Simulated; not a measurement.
System: wurtzite AlN, space group P6_3mc (No. 186), 4 atoms in the cell, relaxed with r2SCAN; unstrained, a = 3.107 Å, c = 4.979 Å (hexagonal axes). The cell is strained biaxially in the xy plane; the length along z and the atoms are relaxed again with r2SCAN. Points keep the names and reduced coordinates of the unstrained primitive cell. Method: PBE, built-in PAW set, no spin polarisation, no spin-orbit coupling, 12×12×6 k mesh, 420 eV cutoff, Fermi-Dirac smearing of 0.02 eV.

At 0 % the lowest conduction levels at the points plotted lie 4.23 eV (Γ), 5.06 eV (K) and 5.33 eV (L) above the valence top at Γ.

**How does each level move from −3 % to +4.37 %?**

Γ falls by 1.25 eV, K rises by 0.21 eV and L falls by 0.40 eV. A straight line through the points has a slope of −170 at Γ (meV for each 1 % of strain). The points bend away from straight lines by up to 0.07 eV, so these are means over the range. No slope is given for K and L, where the curve bends too much. The lowest is the one at Γ, over the whole range, so among these points the gap stays direct.

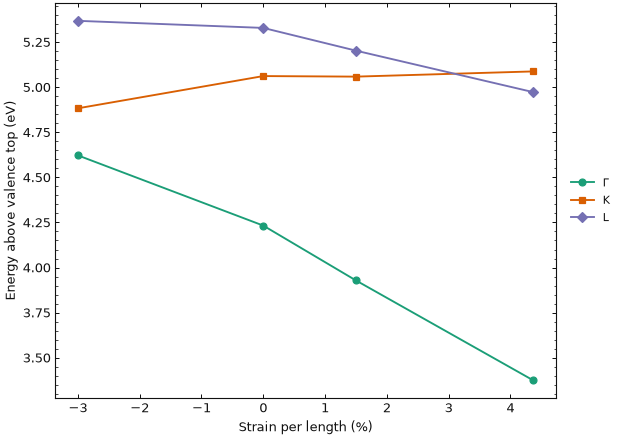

Lowest conduction level at each named k point, counted from the valence-band top at Γ. The names follow the standardised cell of this lattice; in reduced coordinates of the cell that was run, K is (0.333, 0.333, 0) and L is (0.5, 0, 0.5).

```
 strain  Γ (eV)  K (eV)  L (eV)
   −3 %    4.62    4.88    5.37
    0 %    4.23    5.06    5.33
 +1.5 %    3.93    5.06    5.20
+4.37 %    3.37    5.09    4.97
```

The valence top at Γ is twofold at −3 % and single at +4.37 %, so the reference level changes its character along the series. LDA, GGA and most meta-GGA functionals understate gaps. M is left out: the lowest level there has a kink along the series, as when two levels cross.

Cost: 4 timed runs behind this (PBE single point; inputs of 4 atoms) took 1.6 to 4.6 s of wall time each, on 2 to 4 threads of Intel Xeon Platinum 8488C (Sapphire Rapids) or Intel Xeon at 2.5 GHz (Skylake/Cascade Lake), where recorded. Launch command of the longest: `dft run input.yaml --threads 4 --pin off --max-ram 4608MiB --backend cpu --events-out ev --progress --plain --runs-dir out`. Some hosts were shared with other jobs. The program was a development build.
